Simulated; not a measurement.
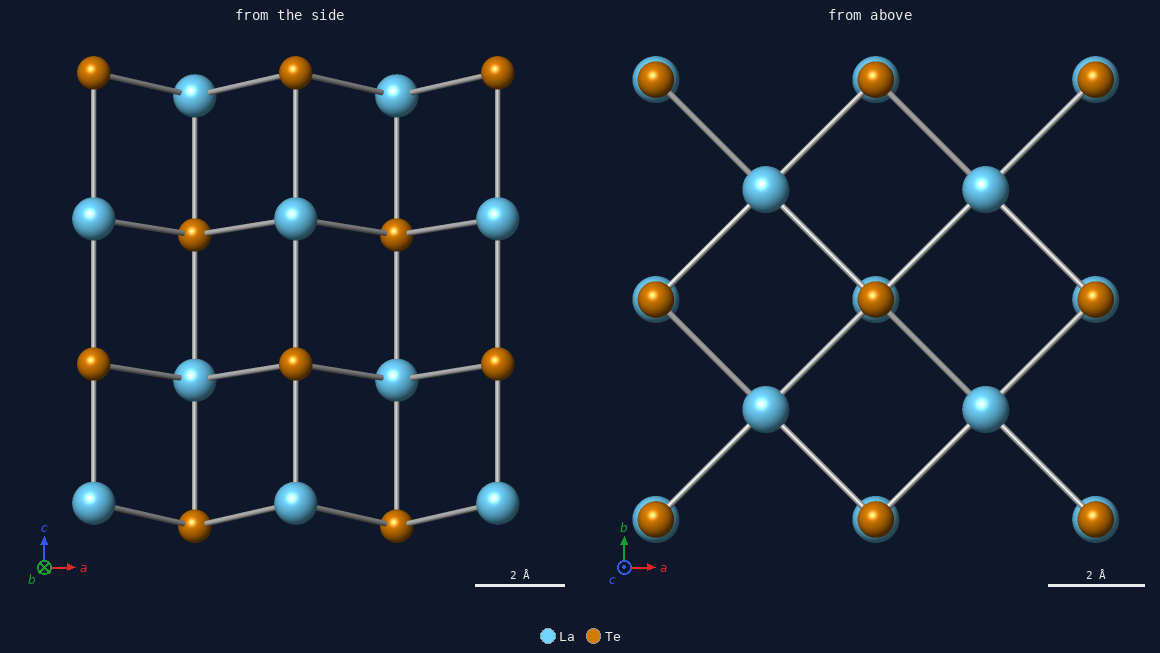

A ball-and-stick picture of a periodic slab, seen from the side and from above. The surface normal points up in side views; the vacuum is left out. 2×2 cells are drawn in the plane, with atoms at the edges repeated.

The cell holds 4 La, 4 Te. The slab was cut from bulk LaTe (Fm-3m).

What height do the atoms span?

About 10 Å from the lowest to the highest atom.

Name the surface by its Miller indices.

(1 0 0).

Method used: DFT PBE, scalar-relativistic, plane waves, PAW. It ran with plane waves up to 420 eV, k-point mesh 8×8×1, Gaussian smearing of 0.1 eV, no spin polarisation.

Predict the work functions of both surfaces.

3.00 eV on both faces.

The cell started as a structure type filled with these elements by a generator (whether the compound takes this form wasn't checked); a slab was cut from it. The atoms were relaxed in a fixed cell with the program, DFT PBE, scalar-relativistic, plane waves, PAW.

Timing: the PBE relaxation behind this (8 atoms in its input) took 5 min on 2 threads of Arm Neoverse V1, with a peak memory of 0.94 GiB. The host was shared, so the time is rough. The program was a development build.
